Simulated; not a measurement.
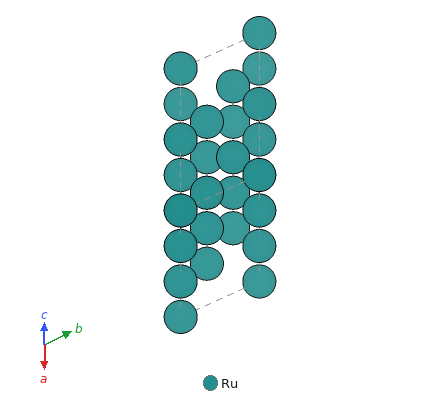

The structure, seen along [102]; the drawing may span several cells.

Structure (in its standard cell), the input geometry of an electronic-structure calculation (not necessarily at equilibrium); the starting structure was generated, so it need not be a known form of this composition:

```
Ru
1.0
     4.19869    0.00000    0.00000
    -2.09934    3.63617    0.00000
     0.00000    0.00000    2.63430
Ru
3
Direct
  0.00000 0.00000 0.00000
  0.33333 0.66667 0.50000
  0.66667 0.33333 0.50000
```

What does the kinematic electron diffraction pattern along [102] look like at 80 kV (B = 0.5 Å²)?

The spots form a rectangular net whose two shortest vectors correspond to d = 3.64 Å and 1.64 Å, 90.0° apart. They are 0 -1 0 (itself too weak to see) and -2 1 1. The pattern has symmetry 2mm. Reflections such as 0 1 0, 0 2 0, 0 4 0 are allowed by the space group alone, but for these atoms absent or too weak to see.

Strongest reflections with d > 0.80 Å, one of each family (|F|² from tabulated Gaussian fits of the electron scattering factors, times a small damping for the curvature of the Ewald sphere):

```
    hkl  d (Å)  I (strongest = 100)
  0 3 0  1.212                  100
 2 0 -1  1.496                   77
 2 1 -1  1.218                   45
4 -2 -2  0.821                   26
2 -1 -1  1.642                   24
 2 2 -1  0.975                    6
```

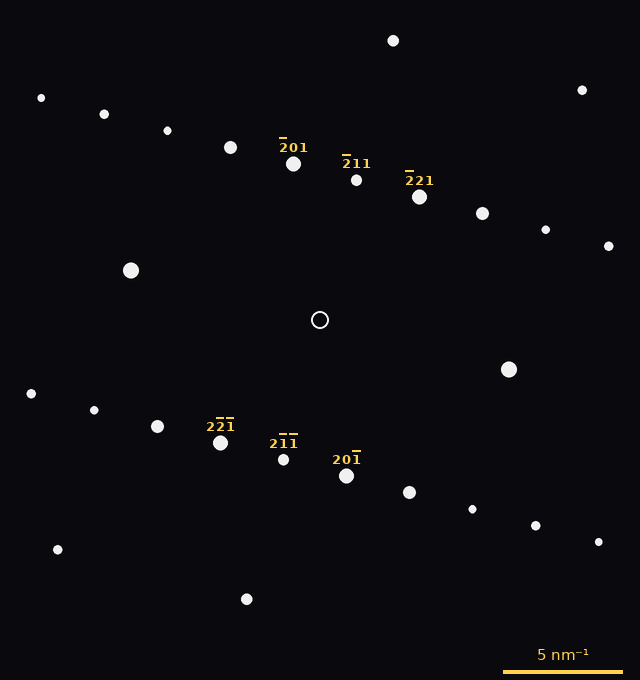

Calculated pattern, seen from the source side with [102] pointing towards the source.

Time and hardware: the run behind this (3 atoms in its input) needed 4.3 s (wall time) on 2 threads (processor not recorded). The program was a development build.
